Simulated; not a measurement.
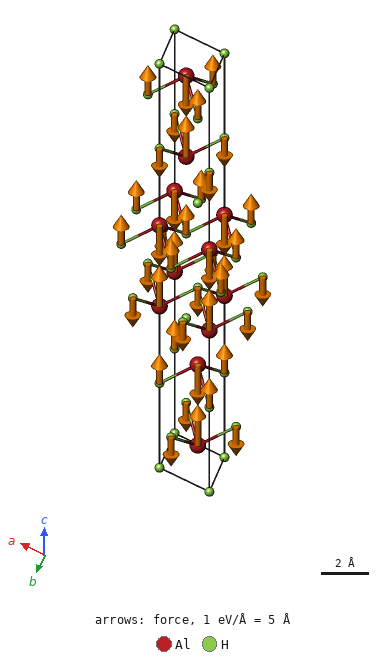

Starting geometry of a crystal of Al₂H₃ (built on the tetradymite_166 type) (coarse preliminary run) with the computed forces as orange arrows. A ball-and-stick model of the conventional cell (3 times the calculation's cell), seen from a free direction. Lengths and directions refer to the drawn axes.

Case: tetradymite type (R-3m, No. 166).

Theory: DFT PBE, scalar-relativistic, plane waves, PAW. Settings: plane-wave cutoff 420 eV; k-point mesh 6 × 6 × 6; occupations gaussian; smearing width 0.1 eV; no spin polarisation; cell and atoms relaxed; force threshold 0.04 eV/Å; at most 70 steps.

> What follows when this structure is relaxed?

It isn't relaxed: the largest force vector, on Al atoms, is 0.41 eV/Å. The atoms end up moving mostly along the starting forces (cosine between the two patterns 0.92). Over 10 accepted moves (12 points after the start) the energy falls by 0.544 eV per cell of the calculation. The largest force component goes from 0.41 to 0.034 eV/Å. Pressure: −6.17 GPa at the start and 0.03 GPa at the end. The line search rejected the trial step at point 9 of the run, counted from 0. The SCF was repeated once at an unchanged geometry on a basis and grid sized afresh for the cell, which shifted the energy by 7.7 meV per cell of the calculation at most. The largest moves relative to the cell, 0.20 Å, are those of H atoms. Largest moves by element: H 0.20 Å, Al 0.12 Å. The drawn cell changes as follows: a = b 2.900 → 3.173 Å (+9.4 %), c 20.166 → 15.567 Å (−22.8 %); the volume changes by −7.6 %. Near-neighbour distances that change, for instance: Al–H 2.033 → 1.918 Å. The space group stays R-3m (No. 166).

The PBE cell relaxation behind this (5 atoms in its input) took 16 s on one thread of Arm Neoverse V1, with a peak memory of 0.29 GiB. The command was `dft run input.yaml --threads 1 --pin off --max-ram 2560MiB --backend cpu --events-out ev --progress --plain --runs-dir out`. The host was shared with other jobs. The program was a development build.
